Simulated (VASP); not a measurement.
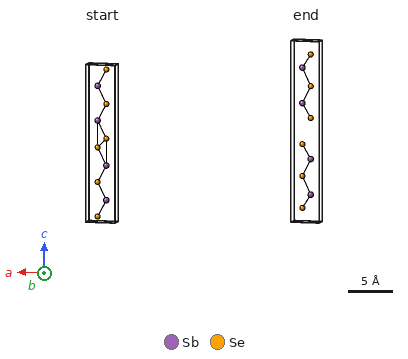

The structure of solid Sb2Se3 (a generated structure, set up in P6_3/mmc) before (left) and after (right) a relaxation, at one scale.

The picture is a ball-and-stick view of the cell of the calculation, seen from a free direction.

The run lets cell and atoms move.

Method: Kohn-Sham DFT of a periodic cell, PBE, VASP PAW PBE potentials, recommended (VASP 6.6.1).

Input file:
```
ALGO = Fast
EDIFF = 1E-4
EDIFFG = -0.08
ENCUT = 520
GGA = PE
IBRION = 2
ISIF = 3
ISMEAR = 0
KPAR = 2
LASPH = True
LCHARG = False
LREAL = Auto
LWAVE = False
NELM = 60
NSW = 24
PREC = Normal
SIGMA = 0.15
```

Launched with:
```bash
cat potpaw_PBE.64/Sb/POTCAR potpaw_PBE.64/Se/POTCAR > POTCAR
mpirun -np 2 vasp_std > vasp.out
```

Question: Summarise the run.

Answer: Over 14 geometry steps the energy falls by 468 meV per atom. Largest force component: 2.5 eV/Å at the start, 0.068 eV/Å at the end. The pressure goes from 0.29 to −0.11 GPa. The largest moves relative to the cell, 0.92 Å, are those of Se atoms. By element the largest moves are Se 0.92 Å, Sb 0.25 Å. The volume changes by +7.0 %, with a = b 4.152 → 4.003 Å (−3.6 %), c 18.237 → 20.991 Å (+15.1 %). Among the contacts that change: Sb–Se 3.109 → 4.753 Å, Se–Se 2.644 → 3.889 Å, Sb–Se 3.119 → 2.825 Å, Sb–Se 3.127 → 3.095 Å. Near contacts open: Sb–Se (3.11 → 4.75 Å), Se–Se (2.64 → 3.89 Å). Among the angles between lasting bonds that change: Sb–Se–Sb 83.5° → 90.2°, Se–Sb–Se 83.5° → 90.2°, Sb–Se–Sb 79.9° → 83.4°. The space group stays P6_3/mmc (No. 194). It ran on 2 threads of Intel(R) Xeon(R) Platinum 8488C (Sapphire Rapids) (shared host).

Time and hardware: the PBE cell relaxation behind this (10 atoms in its input) took 3.4 min of wall time on 2 MPI ranks of Intel Xeon Platinum 8488C (Sapphire Rapids). The machine was shared, so the time is rough.
